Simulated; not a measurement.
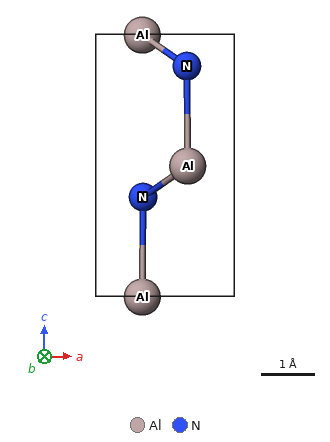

Figure 1. The input geometry (ball-and-stick view of the cell of the calculation, along the b axis).

## Band-structure calculation, with input and output: AlN

System: AlN (4 atoms in the cell).
Method: DFT, PBE, plane waves, PAW, no spin polarisation.

The structure was built on a prototype by a generator. The geometry comes from this level: r2SCAN (a point of a series of strains). It belongs to a series of runs on one base structure; here: shear_xy strain -5.0%.

The program's output
```
scf.n_extra_bands = 5 over 8 filled bands (N_el = 16.0): the run solves 13 bands
Engine: dft, aarch64-unknown-linux-gnu
Pseudopotentials: kind: paw
Pseudopotential: Al, paw, valence charge 3, recommended cutoff 420 eV (normal), Al.paw
Pseudopotential: N, paw, valence charge 5, recommended cutoff 420 eV (normal), N.paw
Functional definition: PBE
  parameter kappa = 0.804
  parameter beta = 0.06672455060314922
  exchange = pbe_x(kappa = kappa, mu = beta*pi^2/3)
  correlation = pbe_c(beta = beta)
Crystal: 4 atoms, lattice volume = 41.587 Å³
Basis set: ecut = 420 eV, 811 PW (Γ), exchange–correlation on 48×48×72 points (8 copies of the dense FFT grid, shifted against one another)
Bands: 13, of which v1, the nominal top of the filled ones, is band 8 counted from 1 (7 counted from 0)
Symmetry: 2 space group operations
Space group: P21 (ITA 4), of the structure as read, at distance tolerance 3.5e-5 Å
k-points: 296 of 864 (time reversal used)
Non-local potential: Al, projectors of the file, l = 0: 2, l = 1: 2, l = 2: 1
Non-local potential: N, projectors of the file, l = 0: 2, l = 1: 2, l = 2: 1
PAW form: soft (Blöchl's): semilocal exchange-correlation on the pseudo side does not see the compensation charge
PAW one-centre angular grid: Al, 110 points (default); XC on 64 Gauss nodes
PAW one-centre angular grid: N, 110 points (default); XC on 64 Gauss nodes
Initial density: superposition of atomic densities (neutral atoms: chi_scale 0, normalization atom), corrected by the library's trained network
Initial wavefunctions: pseudopotential atomic-orbital guess
Functional: x = pbe(κ = 0.804, μ = 0.2195149727645171), c = pbe(β = 0.06672455060314922)
SCF iter   1: F=—  HF=-1848.453260 eV  |F-HF|=—  |Δ(HF+E_count)|=         —  Δρ=9.18e-4  dr2=1.90e-4  ethr=1.77e-3  ⟨swp⟩=6.3  Hψ=25811  notcnv=0
preconditioner: auto → none  [insulator: Δε(μ)=4.210 eV  Ē_g=13.805 eV  σ=0.020 eV  W_gap=1.00  n_scr=4 (ndim 8)  ℏωp=23.0 eV  f_vac=0.000  D(μ)=0.00/eV (n_scr^D=0)  ε∞_Penn≈3.8]
SCF iter   2: F=—  HF=-1848.453542 eV  |F-HF|=—  |Δ(HF+E_count)|=   2.83e-4  Δρ=4.27e-4  dr2=2.77e-5  ethr=1.19e-6  ⟨swp⟩=2.4  Hψ=8734  notcnv=0  defer=14
SCF iter   3: F=—  HF=-1848.453388 eV  |F-HF|=—  |Δ(HF+E_count)|=   1.54e-4  Δρ=6.93e-5  dr2=7.91e-7  ethr=1.73e-7  ⟨swp⟩=2.5  Hψ=6111  notcnv=0  defer=14
iter 4 did not close the SCF: its close was put off for the readings that it lacked (scf_convergence_deferred on its scf_iter line)
SCF iter   4: F=-1848.453391 eV  HF=-1848.453391 eV  |F-HF|=2.40e-8  |Δ(HF+E_count)|=   2.19e-6  Δρ=1.06e-5  dr2=1.90e-8  ethr=4.94e-9  ⟨swp⟩=2.0  Hψ=5704  notcnv=0  defer=14
iter 5 did not close the SCF: its close was put off for the readings that it lacked (scf_convergence_deferred on its scf_iter line)
SCF iter   5: F=-1848.453391 eV  HF=-1848.453391 eV  |F-HF|=1.51e-10  |Δ(HF+E_count)|=   2.70e-8  Δρ=1.25e-6  dr2=3.29e-10  ethr=1.19e-10  ⟨swp⟩=2.4  Hψ=5909  notcnv=0  defer=14
SCF iter   6: F=-1848.453391 eV  HF=-1848.453391 eV  |F-HF|=8.64e-12  |Δ(HF+E_count)|=  3.41e-11  Δρ=1.88e-7  dr2=6.73e-12  ethr=2.05e-12  ⟨swp⟩=6.4  Hψ=23621  notcnv=0
SCF 1 converged in 6 iterations: F = -1848.453391 eV  dr2 = 6.73e-12
  greatest PAW one-centre occupation: 0.788 electrons in one spin orbital (limit 2), on the N atom at site 3 (counted from 0), in its partial waves of l = 0
NSCF: frozen V_eff on 7 k-points
SCF converged after 6 iterations
Free energy (F): -1848.453391 eV
Harris-Foulkes:  -1848.453391 eV  (|F-HF|=8.64e-12)
Internal energy: -1848.453391 eV  (E = F + TS)
E sigma→0 (E₀):  -1848.453391 eV
Fermi energy:    9.310811 eV
--- Per-component energies (eV) ---
  E_band       = 31.207193
  E_kinetic    = 319.333887
  E_local      = -446.966336  (includes V_loc(G=0)·N_el)
  E_nonlocal   = 110.922761
  E_hartree    = 155.319260
  E_xc         = -203.836836
  E_vxc        = -216.140123  (∫ρ·V_xc dr)
  E_paw        = -1190.373850  (= ΣΔE_a)
  E_vpaw       = -46.581692  (= ΣTr[D̂ρ^β])
  E_aug_tail   = 0.000195  (compensation charges beyond the density's cutoff)
  E_ewald      = -592.852473
  E_smearing   = -0.000000  (= −TS)
  E_closure    = 0.000000  (closes the sum)
  Σ components = -1848.453391   (vs F -1848.453391, Δ=0.00e0)
--- Forces (eV/Å), atoms counted from 1 ---
  atom   1  Al     0.02097449     0.00067476    -0.00712313
  atom   2  Al    -0.02097449    -0.00067476    -0.00712313
  atom   3  N      0.02806469     0.00080673     0.00713120
  atom   4  N     -0.02806469    -0.00080673     0.00713120
  max |Σ_I F_I| component: 1.61e-5 eV/Å
--- Stress (GPa, compression-positive) ---
        4.363315       6.285698       0.000000
        6.285708       5.290354       0.000000
        0.000000       0.000000       4.310380
  P = ⅓ Tr σ = 4.6547 GPa (46.547 kbar)
--- Band table (eV; the first three rows and the last of 296) ---
  k-point 0: bands = ["-7.9982", "-5.8484", "1.1954", "6.1237", "6.5737", "6.8368", "7.1610", "7.1954", "11.4088", "13.8232", "17.7356", "18.0378", "19.0026"]
  k-point 1: bands = ["-7.8916", "-6.0559", "1.5666", "6.1681", "6.5874", "6.6159", "6.7860", "7.1199", "11.9047", "13.8917", "17.5853", "17.9962", "18.9496"]
  k-point 2: bands = ["-7.5830", "-6.5500", "2.5400", "5.2988", "6.2929", "6.6491", "6.7155", "7.0090", "12.8589", "13.9622", "17.3101", "18.0648", "18.2271"]
  k-point 295: bands = ["-5.7310", "-5.7310", "1.4607", "1.4607", "5.8263", "5.8263", "6.0562", "6.0562", "12.5764", "12.5764", "16.6965", "16.6965", "18.9473"]
```

File bands.tsv
```
# k_distance	band_0	band_1	band_2	band_3	band_4	band_5	band_6	band_7	band_8	band_9	band_10	band_11	band_12
# fermi_ev = 9.310811
# lock_threshold_ev = 1e-6
# [0, 0, 0] at k_distance = 0.000000
# [0.5, 0, 0] at k_distance = 1.193788
# [0.3333333333, 0.3333333333, 0] at k_distance = 1.853814
# [0, 0, 0.5] at k_distance = 3.369848
# [0.5, 0, 0.5] at k_distance = 4.563636
# [0.3333333333, 0.3333333333, 0.5] at k_distance = 5.223663
# [-0.005208, -0.005208, 0] at k_distance = 6.759306
# levels_relative_to = fermi_ev
# free_energy_ev = -1848.453391
# largest_residual_norms_ev = 1.946e-4 1.458e-4 3.679e-4 3.859e-4 3.712e-4 4.022e-4 3.960e-4 4.221e-4 4.447e-4 3.732e-4 6.233e-4 1.090e-3 1.276e-3
0.000000	-17.308998	-15.159182	-8.115443	-3.187092	-2.737086	-2.474043	-2.149790	-2.115425	2.097951	4.512394	8.424802	8.726993	9.691769
1.193788	-15.238886	-14.554089	-7.490062	-6.154161	-5.354148	-4.518322	-3.773052	-3.048503	3.363608	3.508648	5.808572	8.180788	8.384389
1.853814	-14.820301	-14.772574	-6.932188	-5.902161	-5.877748	-4.564060	-4.535250	-4.441278	2.952389	6.191733	7.494046	7.620024	9.337497
3.369848	-16.420092	-16.420092	-5.450689	-5.450689	-2.843030	-2.843030	-2.450292	-2.450292	4.348815	4.348815	8.136249	8.136249	9.100631
4.563636	-14.871921	-14.871921	-7.580195	-7.580195	-3.868044	-3.868044	-3.474092	-3.474092	3.136943	3.136943	7.010951	7.010951	9.811045
5.223663	-14.750183	-14.750183	-6.947925	-6.947925	-5.965760	-5.965760	-2.903108	-2.903108	5.301630	5.301630	5.732788	5.732788	9.804182
6.759306	-17.307899	-15.158532	-8.114142	-3.188374	-2.743038	-2.473637	-2.156222	-2.115383	2.103563	4.516640	8.422525	8.727763	9.680070
```

File v_z.tsv
```
# z_ang	v_es[eV]	v_tot[eV]
# format = dft-planar-average/11
# xc	pbe
# density_cutoff_ev	1680
# datasets	Al=:simpson_from_first_knot:soft	N=:simpson_from_first_knot:soft
# lattice	3.106693759	-0.077667344	0.000000000
# lattice	-1.620608772	2.729309389	0.000000000
# lattice	0.000000000	0.000000000	4.978591551
# sites	4
# site	13	-0.036906748	1.793656778	-0.016512287
# site	13	1.522991735	0.857985267	2.472783489
# site	7	-0.019901016	1.794891470	1.883484119
# site	7	1.505986002	0.856750574	4.372779894
0.000000	2.074141e0	-1.013850e1
0.138294	3.038487e0	-8.300061e0
0.276588	3.437806e0	-6.905254e0
0.414883	3.912267e0	-5.380336e0
0.553177	4.811714e0	-3.697052e0
0.691471	6.186220e0	-2.105687e0
0.829765	7.711209e0	-6.574661e-1
0.968059	8.855391e0	2.160080e-1
1.106354	9.303350e0	2.268067e-1
1.244648	8.652962e0	-1.063632e0
1.382942	6.735841e0	-3.760233e0
1.521236	3.921993e0	-7.287199e0
1.659531	7.991345e-1	-1.100533e1
1.797825	-1.782681e0	-1.407130e1
1.936119	-3.069622e0	-1.581447e1
2.074413	-2.832284e0	-1.592604e1
2.212707	-1.433422e0	-1.458298e1
2.351002	4.251332e-1	-1.240889e1
2.489296	2.074141e0	-1.013850e1
2.627590	3.038487e0	-8.300061e0
2.765884	3.437806e0	-6.905254e0
2.904178	3.912267e0	-5.380336e0
3.042473	4.811714e0	-3.697052e0
3.180767	6.186220e0	-2.105687e0
3.319061	7.711209e0	-6.574661e-1
3.457355	8.855391e0	2.160080e-1
3.595649	9.303350e0	2.268067e-1
3.733944	8.652962e0	-1.063632e0
3.872238	6.735841e0	-3.760233e0
4.010532	3.921993e0	-7.287199e0
4.148826	7.991345e-1	-1.100533e1
4.287121	-1.782681e0	-1.407130e1
4.425415	-3.069622e0	-1.581447e1
4.563709	-2.832284e0	-1.592604e1
4.702003	-1.433422e0	-1.458298e1
4.840297	4.251332e-1	-1.240889e1
```

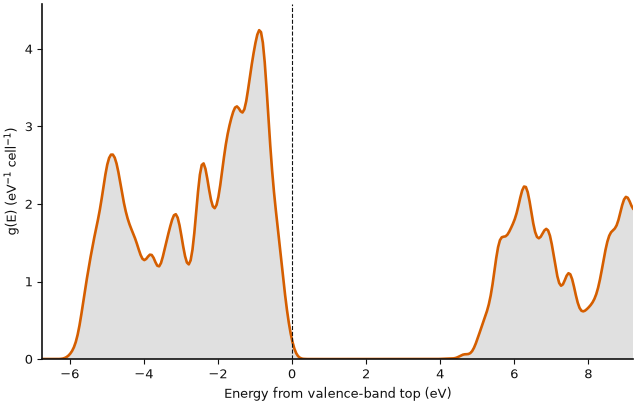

Figure 2. Density of states (the curve is built from the levels of the k mesh with Gaussians 0.3 eV wide, which also blur the band edges), with energies from the valence-band top. There is a gap of 4.21 eV on the k-point mesh. Small ripples come from the finite k-point mesh.

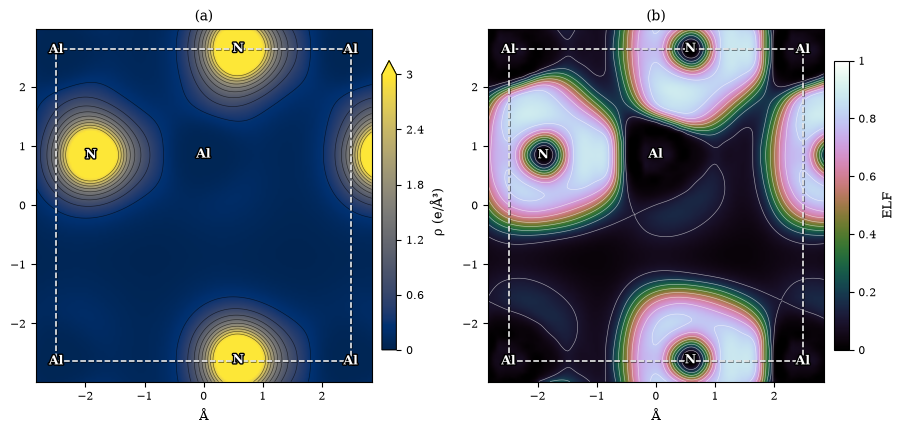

Figure 3. (a) valence charge density (pseudo); (b) electron localisation function on the (101) plane of the conventional cell. The section cuts through Al and N sites. Al–N (1.88 Å): ρ is about 0.7 e/Å³ halfway; the ELF is about 0.85 at the midpoint. Away from the nuclei the density in this plane falls to 0.04 e/Å³ at its lowest. In a PAW calculation such maps are meaningful between the atoms, not at the nuclei.

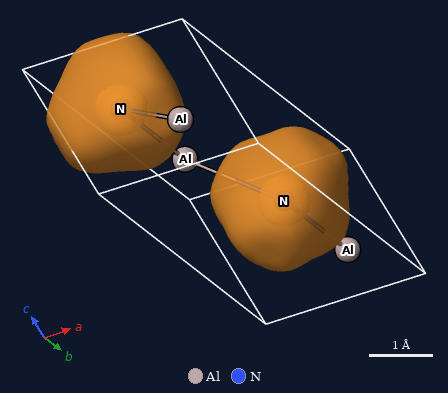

Figure 4. Isosurface of the ELF at 0.65 (orange), seen at an oblique angle. Only the valence region is drawn (cores and ρ < 0.01 e/Å³ removed). Sticks mark near contacts. The outline is the cell set on symmetry axes. Along the contacts the grid gives the following. Al–N (1.88 Å): the ELF is about 0.85 at the midpoint.

The run was set up as follows.

The input
```yaml
crystal:
  lattice:
    - [3.1066937589, -0.077667344, 0.0]
    - [-1.6206087724, 2.7293093889, 0.0]
    - [0.0, 0.0, 4.9785915513]
  atoms:
    - { symbol: Al, position: [0.3359270456, 0.6667427836, -0.0033166583] }
    - { symbol: Al, position: [0.6640729544, 0.3332572164, 0.4966833417] }
    - { symbol: "N", position: [0.3417229694, 0.6673600997, 0.3783166583] }
    - { symbol: "N", position: [0.6582770306, 0.3326399003, 0.8783166583] }
kpoints:
  mp_grid: { grid: [12, 12, 6] }
  band_path:
    path:
      - [0.0, 0.0, 0.0]
      - [0.5, 0.0, 0.0]
      - [0.3333333333, 0.3333333333, 0.0]
      - [0.0, 0.0, 0.5]
      - [0.5, 0.0, 0.5]
      - [0.3333333333, 0.3333333333, 0.5]
      - [-0.005208, -0.005208, 0.0]
    npoints: 1
hamiltonian:
  xc: pbe
scf:
  occupations: { method: fermi_dirac, width: 0.02 }
  n_extra_bands: 5
output:
  forces: true
  stress: true
  eigenvalues: true
  write_density: true
  write_potential: true
  elf: true
  volumetric_format: npy
```

Launched with:
```bash
dft run input.yaml --threads 2 --pin off --max-ram 2211MiB --backend cpu --events-out ev --progress --plain --runs-dir out
```

Summary

```json
{"quantity": "outcome", "value": "converged"}
{"quantity": "space group (tolerance 0.01 Å)", "value": "P2₁ (4)"}
{"quantity": "electrons treated", "value": "16"}
{"quantity": "free energy", "value": "−1848.4534 eV"}
{"quantity": "Fermi energy", "value": "9.311 eV"}
{"quantity": "gap on the k-point mesh", "value": "4.21 eV"}
{"quantity": "pressure", "value": "4.65 GPa"}
{"quantity": "largest force (length of the vector)", "value": "0.029 eV/Å"}
{"quantity": "hardware", "value": "2 threads of Arm Neoverse N1, 16 GiB of memory available, shared host"}
{"quantity": "wall time", "value": "17 s (CPU time 34 s)"}
{"quantity": "peak memory", "value": "0.45 GiB"}
```
